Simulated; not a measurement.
**MgTe (wurtzite type): testing the settings of optics runs**

Aim: run 4 optics inputs for MgTe (wurtzite type) as typed, and read from each log whether it ends well.

Method: plane waves, PAW; the settings change from run to run, as each input shows.

## (1) The structure to begin with

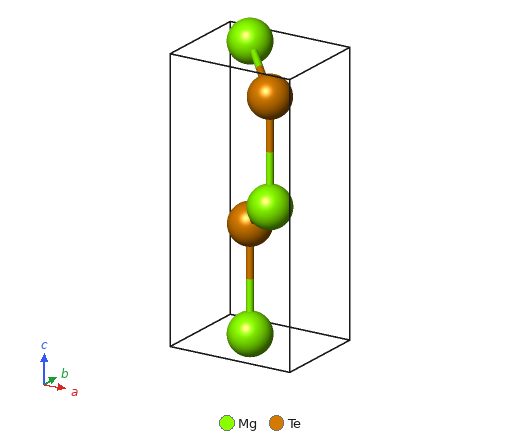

Start, viewed slightly off an axis; magnesium green, tellurium orange. Atoms on the faces are drawn again on the opposite ones.

Structure file:

```
Mg Te
1.0
     4.57764    0.00000    0.00000
    -2.28882    3.96435    0.00000
     0.00000    0.00000    7.45509
Mg Te
2 2
Cartesian
  0.0000 2.6429 -0.0045
  2.2888 1.3214 3.7230
  0.0000 2.6429 2.8002
  2.2888 1.3214 6.5277
```

Cell and atoms come from an earlier r2SCAN relaxation. No run includes spin-orbit coupling, which matters for Te.

For scale, an earlier run with the standard settings (PBE, 6×6×4, gaussian width 0.1 eV, scissors 0 eV) gave ε∞ 6.01 (xx, yy), 6.12 (zz); tallest peak of ε₂: 18.6 at 4.45 eV.

## (2) Input 1

input.yaml reads:

```yaml
crystal:
  lattice:
    - [4.5776356408, 0.0, 0.0]
    - [-2.2888178204, 3.9643487542, 0.0]
    - [0.0, 0.0, 7.4550892847]
  atoms:
    - { symbol: Mg, position: [0.3333333333, 0.6666666667, -0.0006080512] }
    - { symbol: Mg, position: [0.6666666667, 0.3333333333, 0.4993919488] }
    - { symbol: Te, position: [0.3333333333, 0.6666666667, 0.3756080512] }
    - { symbol: Te, position: [0.6666666667, 0.3333333333, 0.8756080512] }
kpoints:
  mp_grid: { grid: [1, 1, 1] }
hamiltonian:
  xc: pbe
scf:
  occupations: { method: fixed }
output:
  optics:
    e_range: [0, 15]
    de: 0.05
    sigma: 0.25
    scissors: 1.5
    scheme: gaussian
    bands: auto
```

Run with:

```console
$ dft run input.yaml --threads 4 --pin off --max-ram 3686MiB --backend cpu --events-out ev --progress --plain --runs-dir out
```

What it wrote:

```text
Warning: RAYON_NUM_THREADS=4 ignored (pool sized by the plan → 4); use --threads N
Engine: dft, aarch64-unknown-linux-gnu
Pseudopotentials: kind: paw
Pseudopotential: Mg, paw, valence charge 10, recommended cutoff 420 eV (normal), Mg.paw
Pseudopotential: Te, paw, valence charge 16, recommended cutoff 420 eV (normal), Te.paw
Functional definition: PBE
  parameter kappa = 0.804
  parameter beta = 0.06672455060314922
  exchange = pbe_x(kappa = kappa, mu = beta*pi^2/3)
  correlation = pbe_c(beta = beta)
Crystal: 4 atoms, lattice volume = 135.290 Å³
Basis set: ecut = 420 eV, 2647 PW (Γ)
Bands: 32, of which v1, the nominal top of the filled ones, is band 26 counted from 1 (25 counted from 0)
Symmetry: 12 space group operations
Space group: P63mc (ITA 186), of the structure as read, at distance tolerance 5.1e-5 Å
k-points: 1
Non-local potential: Mg, projectors of the file, l = 0: 3, l = 1: 2, l = 2: 1
Non-local potential: Te, projectors of the file, l = 0: 2, l = 1: 2, l = 2: 2, l = 3: 2
PAW form: soft (Blöchl's): semilocal exchange-correlation on the pseudo side does not see the compensation charge
PAW one-centre angular grid: Mg, 110 points (default); XC on 64 Gauss nodes
PAW one-centre angular grid: Te, 590 points (default); XC on 64 Gauss nodes
Initial density: superposition of atomic densities (neutral atoms: chi_scale 0, normalization atom), corrected by the library's trained network
Initial wavefunctions: pseudopotential atomic-orbital guess
Functional: x = pbe(κ = 0.804, μ = 0.2195149727645171), c = pbe(β = 0.06672455060314922)
SCF iter   1: F=—  HF=-17802.411004 eV  |F-HF|=—  |Δ(HF+E_count)|=         —  Δρ=2.22e-2  dr2=1.46e0  ethr=1.77e-3  ⟨swp⟩=5.0  Hψ=123  notcnv=0  defer=3
preconditioner: auto → Resta (q_TF=auto, 2.326 Å⁻¹)  ε∞=3.8  [insulator: Δε(μ)=2.450 eV  Ē_g=7.653 eV  n_scr=34 (ndim 8)  ℏωp=12.8 eV  f_vac=0.110  ε∞_Penn≈3.8]
SCF iter   2: F=—  HF=-17802.138258 eV  |F-HF|=—  |Δ(HF+E_count)|=   2.73e-1  Δρ=1.27e-2  dr2=4.44e-1  ethr=1.77e-3  ⟨swp⟩=2.0  Hψ=47  notcnv=0  defer=4
SCF iter   3: F=—  HF=-17802.137118 eV  |F-HF|=—  |Δ(HF+E_count)|=   1.14e-3  Δρ=2.95e-3  dr2=1.65e-2  ethr=8.54e-4  ⟨swp⟩=3.0  Hψ=41  notcnv=0  defer=4
SCF iter   4: F=—  HF=-17802.146262 eV  |F-HF|=—  |Δ(HF+E_count)|=   9.14e-3  Δρ=9.40e-4  dr2=1.75e-3  ethr=3.18e-5  ⟨swp⟩=2.0  Hψ=50  notcnv=0  defer=4
SCF iter   5: F=—  HF=-17802.147549 eV  |F-HF|=—  |Δ(HF+E_count)|=   1.29e-3  Δρ=1.43e-4  dr2=4.21e-5  ethr=3.37e-6  ⟨swp⟩=3.0  Hψ=52  notcnv=0  defer=4
SCF iter   6: F=—  HF=-17802.147622 eV  |F-HF|=—  |Δ(HF+E_count)|=   7.35e-5  Δρ=5.43e-5  dr2=3.88e-6  ethr=8.10e-8  ⟨swp⟩=2.0  Hψ=57  notcnv=0  defer=4
SCF iter   7: F=—  HF=-17802.147631 eV  |F-HF|=—  |Δ(HF+E_count)|=   8.19e-6  Δρ=1.96e-5  dr2=5.63e-7  ethr=7.46e-9  ⟨swp⟩=2.0  Hψ=50  notcnv=0  defer=3
SCF iter   8: F=—  HF=-17802.147631 eV  |F-HF|=—  |Δ(HF+E_count)|=   1.31e-7  Δρ=4.54e-6  dr2=2.52e-8  ethr=1.08e-9  ⟨swp⟩=2.0  Hψ=49  notcnv=0  defer=3
SCF iter   9: F=—  HF=-17802.147631 eV  |F-HF|=—  |Δ(HF+E_count)|=   3.79e-8  Δρ=1.38e-6  dr2=3.41e-9  ethr=4.85e-11  ⟨swp⟩=2.0  Hψ=57  notcnv=0  defer=3
SCF iter  10: F=—  HF=-17802.147631 eV  |F-HF|=—  |Δ(HF+E_count)|=   7.24e-9  Δρ=4.23e-7  dr2=3.63e-10  ethr=6.56e-12  ⟨swp⟩=2.0  Hψ=57  notcnv=0  defer=3
SCF iter  11: F=—  HF=-17802.147631 eV  |F-HF|=—  |Δ(HF+E_count)|=  5.49e-10  Δρ=1.11e-7  dr2=2.96e-11  ethr=1.00e-12  ⟨swp⟩=2.0  Hψ=46  notcnv=0  defer=3
SCF iter  12: F=-17802.147631 eV  HF=-17802.147631 eV  |F-HF|=7.28e-12  |Δ(HF+E_count)|=  5.46e-11  Δρ=2.89e-8  dr2=9.15e-13  ethr=1.00e-12  ⟨swp⟩=12.0  Hψ=165  notcnv=0
SCF 1 converged in 12 iterations: F = -17802.147631 eV  dr2 = 9.15e-13
NSCF: frozen V_eff on 1 k-points
Optics k sum: 0 of 1 k-points
[...]
NSCF: frozen V_eff on 1 k-points
Optics k sum: 0 of 1 k-points
[...]
NSCF: frozen V_eff on 1 k-points
Optics k sum: 0 of 1 k-points
[...]
WARN: output.optics: on 44 of the rows wanted, those up to 30.573 eV, the energy-loss function is not bounded in the bands left out, and is left empty along some axis. In full: what the bands over the 153 summed would add to eps1, eps2 and the energy-loss function is held between a lower and an upper bound (9 Lanczos steps). eps1, eps2 and their loss function (loss_summed_bands) are given on every row as the summed bands alone make them. Along an axis, on a row where the two bounds hold the loss function to about 1 % of the greater of itself and 0.5 % of |1/eps|, its cell (loss_completed) is given, with the completed eps1 and eps2 that it is formed of (a cell that is left empty reads nan in the table and null in the record). The two bounds hold it so along every axis on 257 of the 301 rows up to 15.000 eV; on the other 44, the lowest at 12.850 eV, those cells are left empty along some axis; the steps ended with no row wanted left that a further step could bound, as where the summed bands' own error is too great, or, of a sum inside the cells of its k-points, where these part, or are assumed to part, too far in what the bands left out add (a denser output.optics.nscf_kmesh narrows that). The run works to bound the rows up to 30.573 eV and no higher ones: a peak of the loss function over that energy may be left empty with no warning. To have the run work for it, set output.optics.bands.spectra_wanted_up_to to a higher energy. To bound the rows up to 30.573 eV, whichever of them the table shows (the first pass's bands fell short of that, or broke a premise of the two bounds), the run solved the spectra's band pass at 112, 139 and 153 bands: the last count reaches them. perfect_screening_sum, loss_f_sum_n_eff and, beside carriers, perfect_screening_limit are those of loss_summed_bands: over the bounded function the two sums would run over rows that are not all bounded, and lack what the bands left out lay past the top of the energy grid. Bounded is said of the bands left out alone, which are those that the basis at basis.ecutwfc holds: it says nothing of that cutoff, of the k-point mesh, of what the sum inside its cells errs by (eps2_relative_error), of the factors of all_electron_strengths, nor of how far the SCF is converged. The bands left out are taken at the k-points, and what their mean over the points' cells stands off that by is in neither bound: what is assumed of it, which the test of a row counts in, is 0.50 % of |eps| at the most among the values given; a lone k-point or star has no spread of its own, and two or three are taken to part by no less than one; an output.optics.nscf_kmesh whose points fall into four stars or more gives its own (unshifted, two points a side of a simple cubic cell, which gave two of 64 atoms their empty rows back, and three of a face- or body-centred one)
SCF converged after 12 iterations
Free energy (F): -17802.147631 eV
Harris-Foulkes:  -17802.147631 eV  (|F-HF|=7.28e-12)
Internal energy: -17802.147631 eV  (E = F + TS)
E sigma→0 (E₀):  -17802.147631 eV
Fermi energy:    4.964264 eV
--- Per-component energies (eV) ---
  E_band       = -1301.907565
  E_kinetic    = 530.282451
  E_local      = -6670.210098  (includes V_loc(G=0)·N_el)
  E_nonlocal   = -427.197419
  E_hartree    = 3190.277431
  E_xc         = -309.683114
  E_vxc        = -287.366580  (∫ρ·V_xc dr)
  E_paw        = -9916.313215  (= ΣΔE_a)
  E_vpaw       = -827.970455  (= ΣTr[D̂ρ^β])
  E_aug_tail   = -0.000357  (compensation charges beyond the density's cutoff)
  E_ewald      = -4199.303310
  E_smearing   = -0.000000  (= −TS)
  E_closure    = 0.000000  (closes the sum)
  Σ components = -17802.147631   (vs F -17802.147631, Δ=0.00e0)
--- Band table (eV) ---
  k-point 0: bands = ["-71.6091", "-71.6090", "-38.3861", "-38.3859", "-38.3515", "-38.3515", "-38.3515", "-38.3515", "-29.4093", "-29.4092", "-29.3521", "-29.3521", "-29.3516", "-29.3516", "-29.2357", "-29.2357", "-29.2357", "-29.2357", "-5.1164", "-4.4384", "1.4797", "4.4151", "4.4151", "4.9460", "4.9460", "4.9643", "7.1971", "7.6809", "9.8820", "9.8820", "10.2676", "10.9442"]
```

Wall time 12 s (4 threads of Arm Neoverse V1, shared host); peak memory 0.8 GiB.

optics.tsv begins:

```
# eps_inf(xx yy zz) = 5.339975 5.339975 5.597698
# eps_inf_bands = all
# eps_inf_summed_bands(xx yy zz) = 5.329699 5.329699 5.587268
# eps_inf_completed(xx yy zz) = 5.339975 5.339975 5.597698
# eps2_relative_error = 0.0119
# eps_inf_relative_error = 0.0055
# f_sum_n_eff(xx yy zz) = 43.611746 43.611746 43.478466 of n_electrons = 52.000000
# n_bands = 153
# n_bands_set_by = photon_energy
# valid_up_to_ev = 32.733400
# least_direct_gap_ev = 2.232859e0 at k(fractional) = 0.000000 0.000000 0.000000, k_point = 0, channel = 0, bands = 25 26 (counted from 0)
```

The dielectric function from optics.tsv (yy equals xx), one row in 8:

```
E (eV)  ε₂ xx  ε₂ zz  ε₁ xx  ε₁ zz
  3.25   0.01   0.01   7.13   7.69
  3.65   0.18   0.30   8.09   8.85
  4.05   0.75   1.04   9.12   9.90
  4.45   1.25   1.37  10.85  12.12
  4.85   4.55   6.40  13.97  16.88
  5.25  10.28  15.92  13.37  12.91
  5.65  16.33  16.86   8.04   2.53
  6.05  12.98  11.48   0.43  -0.13
  6.45  10.65  11.03   0.44  -0.21
  6.85  10.01   9.72  -0.94  -1.87
  7.25   8.65   8.33  -2.60  -3.62
  7.65   7.34   6.28  -3.01  -3.80
  8.05   5.85   4.84  -3.97  -3.82
  8.45   4.20   3.90  -3.83  -3.42
  8.85   3.17   3.15  -3.36  -3.25
  9.25   2.44   2.35  -2.97  -3.10
  9.65   1.96   1.64  -2.57  -2.64
 10.05   1.55   1.29  -2.23  -2.09
 10.45   1.23   1.13  -1.94  -1.74
 10.85   0.95   0.93  -1.62  -1.51
 11.25   0.80   0.81  -1.33  -1.23
 11.65   0.66   0.70  -1.09  -1.08
 12.05   0.57   0.57  -0.89  -0.87
 12.45   0.49   0.50  -0.69  -0.72
 12.85   0.45   0.44  -0.51  -0.54
 13.25   0.45   0.43  -0.37  -0.41
 13.65   0.47   0.40  -0.26  -0.32
 14.05   0.47   0.37  -0.23  -0.23
 14.45   0.41   0.34  -0.19  -0.15
 14.85   0.36   0.32  -0.11  -0.06
```

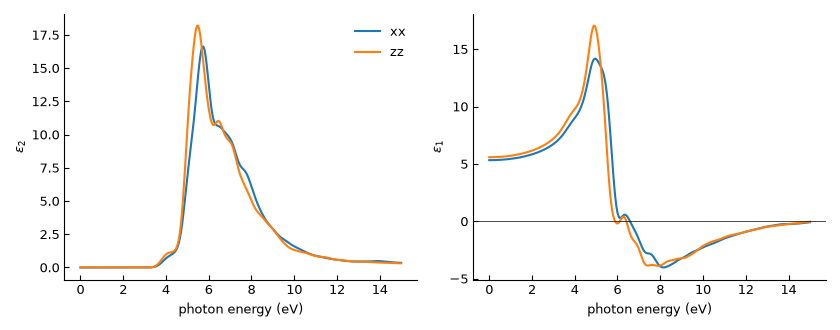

Imaginary (left) and real part (right) of the dielectric function.

Tallest peaks of ε₂ (mean of the periodic axes): 16.5 at 5.65 eV, 10.8 at 6.40 eV.

**Diagnosis.** No error, yet the numbers are spoiled by the input. The mesh is a single k point. Fix: use a mesh like that of the sound run.

## (3) Input 2

Changes to input.yaml since step 2:

```diff
@@ -11,5 +11,5 @@
 kpoints:
-  mp_grid: { grid: [1, 1, 1] }
+  mp_grid: { grid: [6, 6, 2] }
 hamiltonian:
-  xc: pbe
+  xc: pbesol
 scf:
@@ -18,7 +18,7 @@
   optics:
-    e_range: [0, 15]
-    de: 0.05
+    e_range: [0, 30]
+    de: 0.1
     sigma: 0.25
-    scissors: 1.5
-    scheme: gaussian
-    bands: auto
+    scissors: 0
+    scheme: fermi_dirac
+    bands: { spectra_wanted_up_to: 30 }
```

Run with:

```console
$ dft run input.yaml --threads 4 --pin off --max-ram 3686MiB --backend cpu --events-out ev --progress --plain --runs-dir out
```

What it wrote:

```text
Warning: RAYON_NUM_THREADS=4 ignored (pool sized by the plan → 4); use --threads N
[... 4 set-up lines as earlier in the session ...]
Functional definition: PBEsol
  exchange = pbesol_x
  correlation = pbesol_c
Crystal: 4 atoms, lattice volume = 135.290 Å³
Basis set: ecut = 420 eV, 2647 PW (Γ)
Bands: 32, of which v1, the nominal top of the filled ones, is band 26 counted from 1 (25 counted from 0)
[... 2 set-up lines as earlier in the session ...]
k-points: 14 of 72
[... 3 set-up lines as earlier in the session ...]
PAW frozen core: Mg, regenerated for the run's functional, and the local potential with it (the file was generated under x = pbe(κ = 0.804, μ = 0.2195149727645171), c = pbe(β = 0.06672455060314922))
PAW frozen core: Te, regenerated for the run's functional, and the local potential with it (the file was generated under x = pbe(κ = 0.804, μ = 0.2195149727645171), c = pbe(β = 0.06672455060314922))
[... 4 set-up lines as earlier in the session ...]
Functional: x = pbesol(κ = 0.804, μ = 0.12345679012345678), c = pbesol(β = 0.046)
SCF iter   1: F=—  HF=-17630.433089 eV  |F-HF|=—  |Δ(HF+E_count)|=         —  Δρ=2.12e-3  dr2=7.53e-3  ethr=1.77e-3  ⟨swp⟩=5.0  Hψ=1737  notcnv=0  defer=53
preconditioner: auto → Resta (q_TF=auto, 2.326 Å⁻¹)  ε∞=3.2  [insulator: Δε(μ)=2.336 eV  Ē_g=8.529 eV  n_scr=34 (ndim 8)  ℏωp=12.8 eV  f_vac=0.110  ε∞_Penn≈3.2]
SCF iter   2: F=—  HF=-17630.429878 eV  |F-HF|=—  |Δ(HF+E_count)|=   3.21e-3  Δρ=1.06e-3  dr2=2.18e-3  ethr=1.45e-5  ⟨swp⟩=2.6  Hψ=893  notcnv=0  defer=56
SCF iter   3: F=—  HF=-17630.429743 eV  |F-HF|=—  |Δ(HF+E_count)|=   1.35e-4  Δρ=2.55e-4  dr2=1.43e-4  ethr=4.19e-6  ⟨swp⟩=3.0  Hψ=818  notcnv=0  defer=55
SCF iter   4: F=—  HF=-17630.429812 eV  |F-HF|=—  |Δ(HF+E_count)|=   6.92e-5  Δρ=7.04e-5  dr2=9.24e-6  ethr=2.74e-7  ⟨swp⟩=3.0  Hψ=789  notcnv=0  defer=55
SCF iter   5: F=—  HF=-17630.429809 eV  |F-HF|=—  |Δ(HF+E_count)|=   3.43e-6  Δρ=2.49e-5  dr2=1.13e-6  ethr=1.78e-8  ⟨swp⟩=2.0  Hψ=785  notcnv=0  defer=27
SCF iter   6: F=—  HF=-17630.429814 eV  |F-HF|=—  |Δ(HF+E_count)|=   5.62e-6  Δρ=7.94e-6  dr2=8.65e-8  ethr=2.17e-9  ⟨swp⟩=2.0  Hψ=677  notcnv=0  defer=26
SCF iter   7: F=—  HF=-17630.429814 eV  |F-HF|=—  |Δ(HF+E_count)|=   1.32e-7  Δρ=1.92e-6  dr2=7.89e-9  ethr=1.66e-10  ⟨swp⟩=2.0  Hψ=789  notcnv=0  defer=26
SCF iter   8: F=—  HF=-17630.429814 eV  |F-HF|=—  |Δ(HF+E_count)|=   2.47e-8  Δρ=3.69e-7  dr2=3.17e-10  ethr=1.52e-11  ⟨swp⟩=2.0  Hψ=537  notcnv=0  defer=26
SCF iter   9: F=—  HF=-17630.429814 eV  |F-HF|=—  |Δ(HF+E_count)|=  5.86e-10  Δρ=7.78e-8  dr2=1.09e-11  ethr=1.00e-12  ⟨swp⟩=2.1  Hψ=661  notcnv=0  defer=26
SCF iter  10: F=-17630.429814 eV  HF=-17630.429814 eV  |F-HF|=7.28e-12  |Δ(HF+E_count)|=  3.64e-12  Δρ=2.39e-8  dr2=5.93e-13  ethr=1.00e-12  ⟨swp⟩=9.9  Hψ=1969  notcnv=0
SCF 1 converged in 10 iterations: F = -17630.429814 eV  dr2 = 5.93e-13
NSCF: frozen V_eff on 14 k-points
Optics k sum: 0 of 14 k-points
[...]
output.optics: what the bands over the 125 summed would add to eps1, eps2 and the energy-loss function is held between a lower and an upper bound (4 Lanczos steps). eps1, eps2 and their loss function (loss_summed_bands) are given on every row as the summed bands alone make them. Along an axis, on a row where the two bounds hold the loss function to about 1 % of the greater of itself and 0.5 % of |1/eps|, its cell (loss_completed) is given, with the completed eps1 and eps2 that it is formed of (a cell that is left empty reads nan in the table and null in the record). The two bounds hold it so along every axis on all 301 rows up to 30.000 eV. The run works to bound the rows up to 30.000 eV and no higher ones: a peak of the loss function over that energy may be left empty with no warning. To have the run work for it, set output.optics.bands.spectra_wanted_up_to to a higher energy. perfect_screening_sum, loss_f_sum_n_eff and, beside carriers, perfect_screening_limit are those of loss_summed_bands: over the bounded function the two sums would run over rows that are not all bounded, and lack what the bands left out lay past the top of the energy grid. Bounded is said of the bands left out alone, which are those that the basis at basis.ecutwfc holds: it says nothing of that cutoff, of the k-point mesh, of what the sum inside its cells errs by (eps2_relative_error), of the factors of all_electron_strengths, nor of how far the SCF is converged. The bands left out are taken at the k-points, and what their mean over the points' cells stands off that by is in neither bound: the run's estimate of it, which the test of a row counts in, is 0.06 % of |eps| at the most among the values given; where the mean stood off by over 0.5 % the points' spread read 0.1 to 3 times that
SCF converged after 10 iterations
Free energy (F): -17630.429814 eV
Harris-Foulkes:  -17630.429814 eV  (|F-HF|=7.28e-12)
Internal energy: -17630.429814 eV  (E = F + TS)
E sigma→0 (E₀):  -17630.429814 eV
Fermi energy:    4.206530 eV
--- Per-component energies (eV) ---
  E_band       = -1338.486636
  E_kinetic    = 513.271879
  E_local      = -6641.467069  (includes V_loc(G=0)·N_el)
  E_nonlocal   = -422.075683
  E_hartree    = 3155.987088
  E_xc         = -303.767672
  E_vxc        = -282.406246  (∫ρ·V_xc dr)
  E_paw        = -9733.942049  (= ΣΔE_a)
  E_vpaw       = -817.783339  (= ΣTr[D̂ρ^β])
  E_aug_tail   = -0.000354  (compensation charges beyond the density's cutoff)
  E_ewald      = -4199.303310
  E_core_change = 0.867355  (= ΣΔE_core)
  E_smearing   = -0.000000  (= −TS)
  E_closure    = 0.000000  (closes the sum)
  Σ components = -17630.429814   (vs F -17630.429814, Δ=0.00e0)
--- Band table (eV; the first three rows and the last of 14) ---
  k-point 0: bands = ["-70.5419", "-70.5419", "-37.4840", "-37.4838", "-37.4832", "-37.4832", "-37.4832", "-37.4832", "-30.8481", "-30.8479", "-30.8476", "-30.8476", "-30.8475", "-30.8475", "-30.8395", "-30.8395", "-30.8391", "-30.8391", "-6.0359", "-5.4403", "0.9590", "3.7248", "3.7248", "4.2034", "4.2034", "4.2065", "6.5460", "7.1227", "9.4649", "9.4649", "9.8284", "10.4374"]
  k-point 1: bands = ["-70.5419", "-70.5419", "-37.4839", "-37.4839", "-37.4832", "-37.4832", "-37.4832", "-37.4832", "-30.8480", "-30.8480", "-30.8475", "-30.8475", "-30.8475", "-30.8475", "-30.8393", "-30.8393", "-30.8393", "-30.8393", "-5.7633", "-5.7633", "2.1959", "2.1959", "3.9511", "3.9511", "3.9511", "3.9511", "7.5886", "7.5886", "9.7168", "9.7168", "9.7168", "9.7168"]
  k-point 2: bands = ["-70.5419", "-70.5419", "-37.4840", "-37.4838", "-37.4832", "-37.4832", "-37.4832", "-37.4832", "-30.8481", "-30.8478", "-30.8477", "-30.8475", "-30.8475", "-30.8474", "-30.8395", "-30.8394", "-30.8391", "-30.8390", "-5.9208", "-5.3783", "1.1309", "2.8687", "3.2585", "3.4937", "4.0778", "4.1017", "7.4749", "7.8569", "9.1675", "9.7396", "9.8226", "10.3622"]
  k-point 13: bands = ["-70.5419", "-70.5419", "-37.4839", "-37.4839", "-37.4832", "-37.4832", "-37.4832", "-37.4832", "-30.8480", "-30.8480", "-30.8474", "-30.8474", "-30.8473", "-30.8473", "-30.8392", "-30.8392", "-30.8392", "-30.8392", "-5.2965", "-5.2965", "1.2656", "1.2656", "2.2704", "2.2704", "3.5880", "3.5880", "8.0339", "8.0339", "9.2476", "9.2476", "10.7376", "10.7376"]
```

It took 95 s on 4 threads of Arm Neoverse V1, shared host; peak memory 1.2 GiB.

optics.tsv begins:

```
# eps_inf(xx yy zz) = 6.218572 6.218572 6.336318
# eps_inf_bands = all
# eps_inf_summed_bands(xx yy zz) = 6.202899 6.202899 6.320554
# eps_inf_completed(xx yy zz) = 6.218572 6.218572 6.336318
# eps2_relative_error = 0.0017
# eps_inf_relative_error = 0.0038
# f_sum_n_eff(xx yy zz) = 38.893349 38.893349 38.907545 of n_electrons = 52.000000
# n_bands = 125
# n_bands_set_by = photon_energy
# valid_up_to_ev = 37.071694
# least_direct_gap_ev = 2.339482e0 at k(fractional) = 0.000000 0.000000 0.000000, k_point = 0, channel = 0, bands = 25 26 (counted from 0)
```

The dielectric function from optics.tsv (yy equals xx), one row in 18 (narrow peaks fall between the rows):

```csv
E (eV),ε₂ xx,ε₂ zz,ε₁ xx,ε₁ zz
1.30,0.01,0.01,6.68,6.82
3.10,2.06,2.22,10.51,10.93
4.90,11.24,10.98,1.97,1.87
6.70,5.79,5.42,-3.15,-3.21
8.50,1.77,1.67,-2.16,-2.13
10.30,0.66,0.73,-0.92,-0.87
12.10,0.45,0.43,-0.14,-0.23
13.90,0.36,0.35,0.12,0.14
15.70,0.26,0.27,0.25,0.26
17.50,0.17,0.18,0.40,0.39
19.30,0.12,0.11,0.51,0.50
21.10,0.07,0.07,0.60,0.62
22.90,0.04,0.05,0.68,0.69
24.70,0.03,0.03,0.75,0.75
26.50,0.04,0.03,0.80,0.80
28.30,0.02,0.03,0.83,0.83
```

Tallest peaks of ε₂ (mean of the periodic axes): 12.6 at 4.40 eV.

(Continued in part 2 of 2.)
